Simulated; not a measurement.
**Run report: GaN, geometry relaxation**

- system: GaN (slab, 2 atoms in the cell)
- method: DFT PBE, scalar-relativistic, plane waves, PAW, no spin polarisation

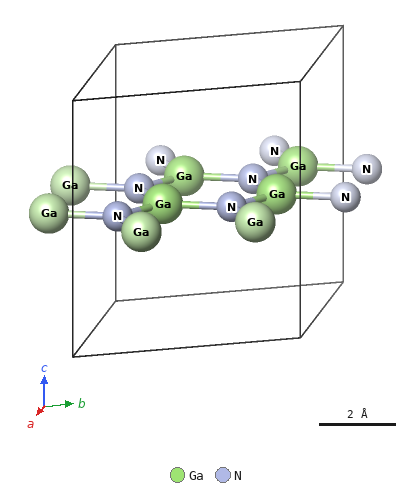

*The input geometry (ball-and-stick view of the 2 × 2 repeat of the cell, with the vacuum cut short, seen slightly off an axis; neighbours outside the cell are drawn fainter). An atom can appear more than once, as a periodic image.*

Near neighbours in the periodic cell (some may lie outside the picture): Ga has 3 N at 1.85 Å; N has 3 Ga at 1.85 Å.

Input
```yaml
crystal:
  lattice:
    - [3.2121750958, -2.951e-07, 0.0]
    - [-1.6060872923, 2.7818253819, 0.0]
    - [0.0, 0.0, 23.8]
  atoms:
    - { symbol: Ga, position: [0.3333333333, 0.6666666667, 0.3781512605] }
    - { symbol: "N", position: [0.6666666667, 0.3333333333, 0.3781512605] }
  periodic: [true, true, false]
basis:
  ecutwfc: 420
kpoints:
  mp_grid: { grid: [12, 12, 1] }
hamiltonian:
  xc: pbe
scf:
  occupations: { method: gaussian, width: 0.02 }
output:
  forces: true
  stress: true
  eigenvalues: true
  write_density: true
  write_potential: true
  elf: true
  volumetric_format: npy
relax:
  adjacent_minimum: "off"
  f_tol: 0.005
  max_steps: 80
  cell: { stress_2d_tol: 0.02 }
```

Run on 4 threads of Intel Xeon @ 2.90GHz (Ice Lake), 32 GiB of memory available, shared host.

Run as:
```bash
dft run input.yaml --threads 4 --pin off --max-ram 11264MiB --backend cpu --events-out ev --progress --plain --runs-dir out
```

What the program printed
```
Engine: dft, x86_64-unknown-linux-gnu
Pseudopotentials: kind: paw
Pseudopotential: Ga, paw, valence charge 13, recommended cutoff 420 eV (normal), Ga.paw
Pseudopotential: N, paw, valence charge 5, recommended cutoff 420 eV (normal), N.paw
Functional definition: PBE
  parameter kappa = 0.804
  parameter beta = 0.06672455060314922
  exchange = pbe_x(kappa = kappa, mu = beta*pi^2/3)
  correlation = pbe_c(beta = beta)
Crystal: 2 atoms, lattice volume = 212.670 Å³
Basis set: ecut = 420 eV, 4207 PW (Γ), exchange–correlation on 48×48×320 points (8 copies of the dense FFT grid, shifted against one another)
Bands: 13, of which v1, the nominal top of the filled ones, is band 9 counted from 1 (8 counted from 0)
Symmetry: 12 space group operations
Space group: P-6m2 (ITA 187), of the structure as read, at distance tolerance 6.0e-5 Å
k-points: 19 of 144 (time reversal used)
Non-local potential: Ga, projectors of the file, l = 0: 2, l = 1: 2, l = 2: 3, l = 3: 1
Non-local potential: N, projectors of the file, l = 0: 2, l = 1: 2, l = 2: 1
PAW form: soft (Blöchl's): semilocal exchange-correlation on the pseudo side does not see the compensation charge
PAW one-centre angular grid: Ga, 590 points (default); XC on 64 Gauss nodes
PAW one-centre angular grid: N, 110 points (default); XC on 64 Gauss nodes
Initial density: superposition of atomic densities (neutral atoms: chi_scale 0, normalization atom), corrected by the library's trained network
Initial wavefunctions: pseudopotential atomic-orbital guess
Functional: x = pbe(κ = 0.804, μ = 0.2195149727645171), c = pbe(β = 0.06672455060314922)
SCF iter   1: F=—  HF=-4167.205226 eV  |F-HF|=—  |Δ(HF+E_count)|=         —  Δρ=1.77e-3  dr2=5.79e-3  ethr=1.77e-3  ⟨swp⟩=8.1  Hψ=1821  notcnv=0
preconditioner: auto → none  [insulator: Δε(μ)=2.090 eV  Ē_g=15.970 eV  σ=0.020 eV  W_gap=1.00  n_scr=12 (ndim 8)  ℏωp=10.8 eV  f_vac=0.819  D(μ)=0.00/eV (n_scr^D=0)  ε∞_Penn≈1.5]
SCF iter   2: F=—  HF=-4167.206415 eV  |F-HF|=—  |Δ(HF+E_count)|=   1.19e-3  Δρ=1.06e-3  dr2=2.34e-3  ethr=3.22e-5  ⟨swp⟩=3.7  Hψ=783  notcnv=0
SCF iter   3: F=—  HF=-4167.206220 eV  |F-HF|=—  |Δ(HF+E_count)|=   1.95e-4  Δρ=4.19e-4  dr2=2.18e-4  ethr=1.30e-5  ⟨swp⟩=2.3  Hψ=411  notcnv=0
SCF iter   4: F=—  HF=-4167.206493 eV  |F-HF|=—  |Δ(HF+E_count)|=   2.73e-4  Δρ=4.46e-5  dr2=3.41e-6  ethr=1.21e-6  ⟨swp⟩=2.7  Hψ=502  notcnv=0
SCF iter   5: F=—  HF=-4167.206508 eV  |F-HF|=—  |Δ(HF+E_count)|=   1.51e-5  Δρ=1.94e-5  dr2=4.99e-7  ethr=1.89e-8  ⟨swp⟩=3.1  Hψ=590  notcnv=0
SCF iter   6: F=—  HF=-4167.206511 eV  |F-HF|=—  |Δ(HF+E_count)|=   3.05e-6  Δρ=1.13e-5  dr2=1.18e-7  ethr=5.56e-10  ⟨swp⟩=18.3  Hψ=2557  notcnv=0
iter 7 did not close the SCF: its close was put off until two iterations running show no level that it waits for move by more than its bar (scf_convergence_deferred on its scf_iter line)
SCF iter   7: F=-4167.206511 eV  HF=-4167.206511 eV  |F-HF|=6.43e-10  |Δ(HF+E_count)|=   1.11e-7  Δρ=2.18e-6  dr2=5.30e-9  ethr=5.56e-10  ⟨swp⟩=15.5  Hψ=2230  notcnv=0
iter 8 did not close the SCF: its close was put off until two iterations running show no level that it waits for move by more than its bar (scf_convergence_deferred on its scf_iter line)
SCF iter   8: F=-4167.206511 eV  HF=-4167.206511 eV  |F-HF|=1.97e-9  |Δ(HF+E_count)|=  2.09e-11  Δρ=2.83e-7  dr2=1.06e-10  ethr=2.94e-11  ⟨swp⟩=6.6  Hψ=1571  notcnv=0
SCF iter   9: F=-4167.206511 eV  HF=-4167.206511 eV  |F-HF|=5.46e-12  |Δ(HF+E_count)|=   2.02e-9  Δρ=2.29e-8  dr2=6.22e-13  ethr=1.00e-12  ⟨swp⟩=6.8  Hψ=1560  notcnv=0
SCF 1 converged in 9 iterations: F = -4167.206511 eV  dr2 = 6.22e-13
  greatest PAW one-centre occupation: 0.996 electrons in one spin orbital (limit 2), on the Ga atom at site 0 (counted from 0), in its partial waves of l = 2
relax step   1: F+E_penalty+E_count = -4167.20651148 eV  Δ(F+E_penalty+E_count) = +0.000e0 eV  max|allowed force component| = 1.850e-16 eV/Å  Δτ_max = 0.0000 Å  P = +0.003 N/m  Ω = 212.670 Å³  fix = [c, alpha, beta]  reactions: c +0.000 N/m  (9 SCF iters, accepted)
Initial density: handed on by an earlier stage of this run
Initial wavefunctions: pseudopotential atomic-orbital guess (no wavefunctions were taken with the density)
iter 1 solved again at ethr=5.15e-8 eV; its pass at ethr=3.10e-3 eV (dr2=9.27e-6 eV) is discarded
SCF iter   1: F=—  HF=-4167.206507 eV  |F-HF|=—  |Δ(HF+E_count)|=         —  Δρ=4.33e-7  dr2=2.65e-10  ethr=5.15e-8  ⟨swp⟩=5.3  Hψ=2965  notcnv=0
eigensolver tolerance schedule: the retry pair's looser diagonalisation over-reported the residual by 35041.96 of it (diagonalisation noise at 1.39 of the residual, at the tolerance the schedule requests for it); recorded, not acted on — ethr = c·dr2/N_el stays at c = 1.0e-1
preconditioner: auto → none  [insulator: Δε(μ)=2.154 eV  Ē_g=16.045 eV  σ=0.020 eV  W_gap=1.00  n_scr=12 (ndim 8)  ℏωp=10.8 eV  f_vac=0.818  D(μ)=0.00/eV (n_scr^D=0)  ε∞_Penn≈1.5]
SCF iter   2: F=—  HF=-4167.206511 eV  |F-HF|=—  |Δ(HF+E_count)|=   4.11e-6  Δρ=3.41e-7  dr2=2.69e-10  ethr=1.47e-12  ⟨swp⟩=5.4  Hψ=834  notcnv=0
SCF iter   3: F=—  HF=-4167.206511 eV  |F-HF|=—  |Δ(HF+E_count)|=  6.91e-11  Δρ=1.59e-7  dr2=3.52e-11  ethr=1.47e-12  ⟨swp⟩=2.0  Hψ=304  notcnv=0
SCF iter   4: F=—  HF=-4167.206511 eV  |F-HF|=—  |Δ(HF+E_count)|=  3.64e-12  Δρ=1.21e-7  dr2=2.06e-11  ethr=1.00e-12  ⟨swp⟩=1.0  Hψ=247  notcnv=0
SCF iter   5: F=—  HF=-4167.206511 eV  |F-HF|=—  |Δ(HF+E_count)|=  1.82e-11  Δρ=9.31e-8  dr2=1.20e-11  ethr=1.00e-12  ⟨swp⟩=1.0  Hψ=247  notcnv=0
SCF iter   6: F=-4167.206511 eV  HF=-4167.206511 eV  |F-HF|=2.55e-11  |Δ(HF+E_count)|=  5.46e-12  Δρ=2.94e-8  dr2=1.02e-12  ethr=1.00e-12  ⟨swp⟩=7.1  Hψ=1492  notcnv=0
SCF 2 converged in 6 iterations: F = -4167.206511 eV  dr2 = 1.02e-12
relax step   2: F+E_penalty+E_count = -4167.20651148 eV  Δ(F+E_penalty+E_count) = -1.637e-11 eV  max|allowed force component| = 2.035e-16 eV/Å  Δτ_max = 0.0000 Å  P = +0.003 N/m  Ω = 212.670 Å³  fix = [c, alpha, beta]  reactions: c +0.000 N/m  stress off target by 3.37e-3 N/m on what of the cell is left free  SCF on the basis re-selected at this cell (its energy is not comparable with the rows above)  (6 SCF iters)
```

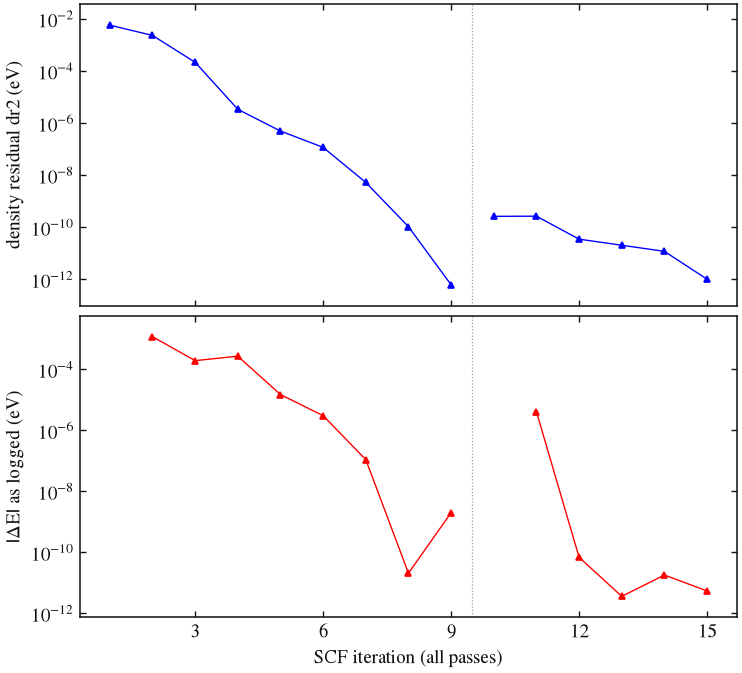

*Convergence of the self-consistent field: density residual dr2 and size of the energy change against the SCF iteration. The dotted lines part the SCF passes of the relaxation: geometry steps, rejected trials and re-solves on a re-selected basis.*

The passes take 9 and 6 iterations.

```
basis re-selected at this cell: Δ(F+E_penalty+E_count) = -1.637e-11 eV, ΔP = -0.000 N/m vs the last step (what re-selecting the basis moved, of the pressure what is left beyond the Pulay correction that the steps carried, after the strain that the cell walked since its last selection, with what the two solves' SCF thresholds leave and, on support functions, any second-order correction that the steps lacked; it is no measure of the basis error at this ecutwfc). This SCF's stress stands 3.37e-3 N/m from its target on what of the cell is left free (relax.cell.stress_2d_tol is 2.00e-2 N/m) and its largest allowed force component is 2.04e-16 eV/Å (relax.f_tol is 5.00e-3 eV/Å): within both
WARN: The output density's exchange-correlation potential varies sharply where the density is thin. Do not read a vacuum level from v_tot or v_xc, or from such a field of the output density. On a cell that repeats whose density bears no net charge and no dipole along the vacuum's axis use v_es (v_loc + v_h of the components); under efield.dipole_correction with no amplitude use v_es + v_field, which holds any external_charges[].barrier, or the levels of the report's work_function block, which leave it out; under a non-zero efield.amplitude the vacuum is tilted and has no level; on a cell that repeats and bears such a dipole with no correction it is tilted too, and efield.dipole_correction with no amplitude gives each side of its ramp a level where efield: is served; in a cell that repeats whose density bears a net charge (total_charge, or a fill off its count) it is curved and has none; of a slab under crystal.periodic whose density bears no net charge use v_es, which has a level on each side, short of where the two are joined; of another it falls or rises all the way out and has none; of a slab beside external_charges read slab_vacuum_level instead, which it has where they leave it neutral. The grid or the basis barely resolves most such structure, and the values can differ between equally converged runs; as a rule a tighter scf.convergence.dr2_threshold does not remove it. Where the density itself ripples (under the LDA too) a higher basis.ecutwfc lessens it. The files hold the spikes' plane waves up to the density's cutoff. Files: v_tot_of_output_density and the like, and their columns of v_z.tsv (output.write_potential); v_xc_of_output_density and the like, and their columns of v_comp_z.tsv (output.write_potential_components). Measured: with its Gaussian average of σ = 0.25 Å subtracted twice, the exchange-correlation potential is over 0.1 eV at 2 of the grid points where the equally averaged density (valence and model cores) is under 1e-3 e/Å³, and 0.117 eV at the most among them, at an averaged density of 1.3e-7 e/Å³. The input density's (outcome.potential() and, of a run that writes arrays, v_tot and v_xc) is over 0.1 eV, so measured, at 2 points of its own thin density, 0.119 eV at the most. See output.write_potential in the manual, Limitations
SCF converged after 6 iterations
Free energy (F): -4167.206511 eV
Harris-Foulkes:  -4167.206511 eV  (|F-HF|=2.55e-11)
Internal energy: -4167.206511 eV  (E = F + TS)
E sigma→0 (E₀):  -4167.206511 eV
Fermi energy:    -4.218395 eV
--- Per-component energies (eV) ---
  E_band       = -269.384838
  E_kinetic    = 244.504166
  E_local      = -19812.945174  (includes V_loc(G=0)·N_el)
  E_nonlocal   = 472.860218
  E_hartree    = 9696.307943
  E_xc         = -127.693649
  E_vxc        = -132.423257  (∫ρ·V_xc dr)
  E_paw        = -2118.376564  (= ΣΔE_a)
  E_vpaw       = -433.996586  (= ΣTr[D̂ρ^β])
  E_aug_tail   = -0.000045  (compensation charges beyond the density's cutoff)
  E_ewald      = 7478.136593
  E_smearing   = -0.000000  (= −TS)
  E_closure    = -0.000000  (closes the sum)
  Σ components = -4167.206511   (vs F -4167.206511, Δ=0.00e0)
--- Forces (eV/Å), atoms counted from 1 ---
  atom   1  Ga     0.00000000    -0.00000000     0.00000000
  atom   2  N     -0.00000000     0.00000000     0.00000000
  max |Σ_I F_I| component: 1.11e-16 eV/Å
--- 2D stress c σ (N/m, compression-positive) ---
        0.003369      -0.000000       0.000000
       -0.000000       0.003369       0.000000
        0.000000       0.000000       0.000000
  P = ½ c Tr σ = 0.0034 N/m
--- Band table (eV; the first three rows and the last of 19) ---
  k-point 0: bands = ["-20.5615", "-18.6952", "-18.6952", "-18.4491", "-18.4491", "-17.7601", "-7.8633", "-5.5952", "-5.5952", "-3.1416", "-0.5284 (-0.5313°)", "-0.1485", "0.5844"]
  k-point 1: bands = ["-20.5098", "-18.6983", "-18.6759", "-18.4574", "-18.4503", "-17.7226", "-7.7539", "-6.2207", "-5.7366", "-2.6816", "-0.4334 (-0.4357°)", "0.0251", "0.6958"]
  k-point 2: bands = ["-20.3730", "-18.7004", "-18.6223", "-18.4800", "-18.4536", "-17.6046", "-7.4584", "-7.4369", "-6.1014", "-1.8915", "-0.1861 (-0.1872°)", "0.4991", "1.0173"]
  k-point 18: bands = ["-19.8572", "-18.6639", "-18.5512", "-18.5005", "-18.3958", "-16.2290", "-10.8445", "-9.5389", "-5.2953", "-0.2263", "2.0834", "3.5787", "4.0430"]
  ° read free of the cell's end (the report's vacuum.weakly_bound_levels)
--- Relaxed structure (1 steps of the walk, 1 accepted, 1 SCFs on fresh bases) ---
  F+E_penalty+E_count = -4167.20651148 eV   max|allowed force component| = 2.035e-16 eV/Å   (the final SCF, on the basis selected at the relaxed cell)
  cell:  # Å, volume = 212.6699 Å³
    - [3.2121750957904665, -2.951207287102304e-7, 0.0]
    - [-1.6060872923131848, 2.7818253819186207, 0.0]
    - [0.0, 0.0, 23.8]
  atoms:
    - { symbol: Ga, position: [0.33333333333333326, 0.6666666666666666, 0.3781512604999999] }
    - { symbol: N, position: [0.6666666666666665, 0.33333333333333326, 0.3781512604999999] }
```

Trajectory as extended XYZ (Å, eV, eV/Å), 2 frames, from step=1 to step=2
```
2
Lattice="3.2122 0.0000 0.0000 -1.6061 2.7818 0.0000 0.0000 0.0000 23.8000" Properties=species:S:1:pos:R:3:forces:R:3 step=1 energy=-4167.20651
Ga    0.0000    1.8545    9.0000    0.0000   0.0000   0.0000
N     1.6061    0.9273    9.0000    0.0000   0.0000   0.0000
2
Lattice="3.2122 0.0000 0.0000 -1.6061 2.7818 0.0000 0.0000 0.0000 23.8000" Properties=species:S:1:pos:R:3:forces:R:3 step=2 energy=-4167.20651
Ga    0.0000    1.8545    9.0000    0.0000   0.0000   0.0000
N     1.6061    0.9273    9.0000    0.0000   0.0000   0.0000
```

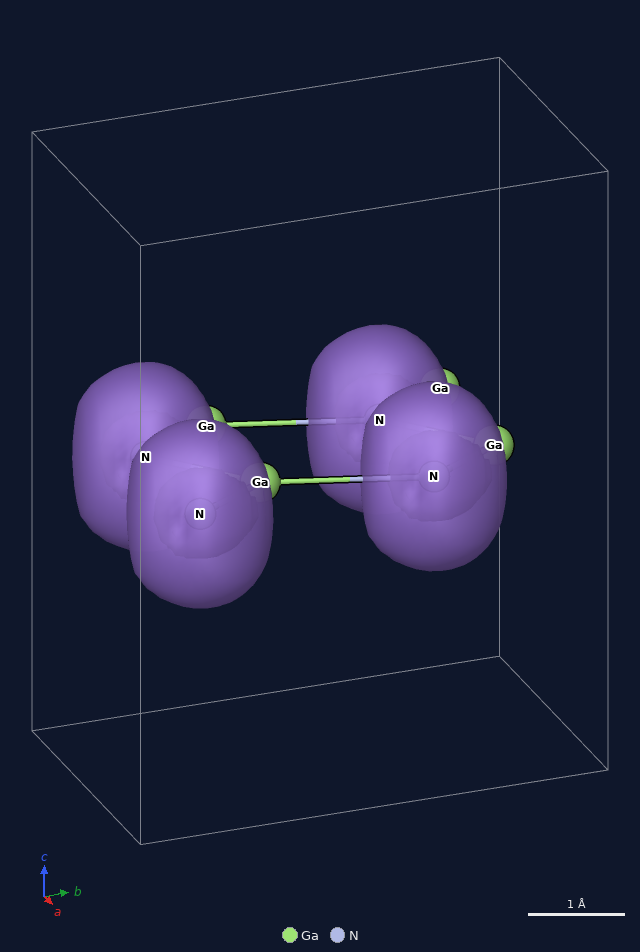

*Isosurface of the ELF at 0.75 (purple), seen slightly off an axis. Core shells and regions of very low density are left out. Sticks mark near contacts.*

Values along some short contacts: Ga–N (1.85 Å): the ELF is about 0.50 at the midpoint. In a PAW calculation such maps are meaningful between the atoms, not at the nuclei.

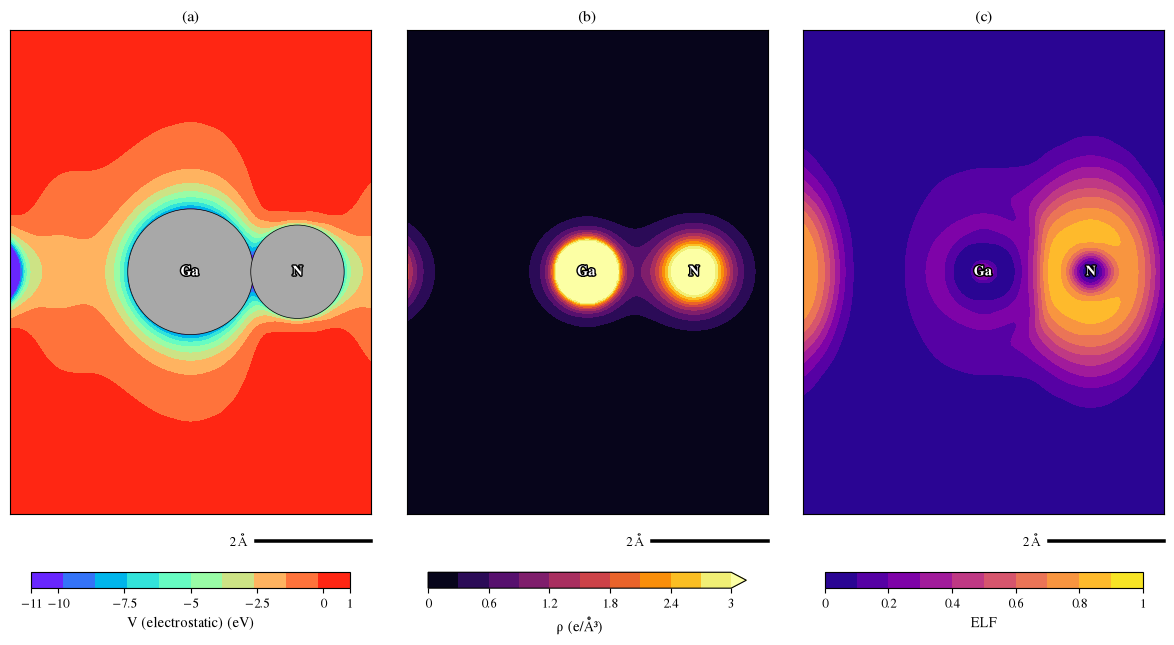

*(a) electrostatic potential energy of an electron; (b) valence electron density; (c) ELF on the (110) plane of the calculation cell, a cut from vacuum to vacuum. Grey discs, where drawn, cover atomic cores.*

Atoms in the plane: Ga and N. Ga–N (1.85 Å): ρ at the midpoint is about 0.89 e/Å³; the ELF is about 0.50 at the midpoint. The density dies away to nearly zero in the vacuum.

Summary

```tsv
quantity	value
outcome	converged
electrons treated	18
free energy	−4167.2065 eV
Fermi energy	−4.218 eV
gap on the k-point mesh	2.15 eV
final volume	212.67 Å³
largest force (length of the vector) at the end	under 0.001 eV/Å
wall time	3.9 s (CPU time 14 s)
peak memory	0.54 GiB
```

Notes

Warnings of the run: the exchange-correlation potential is rough where the density is thin.
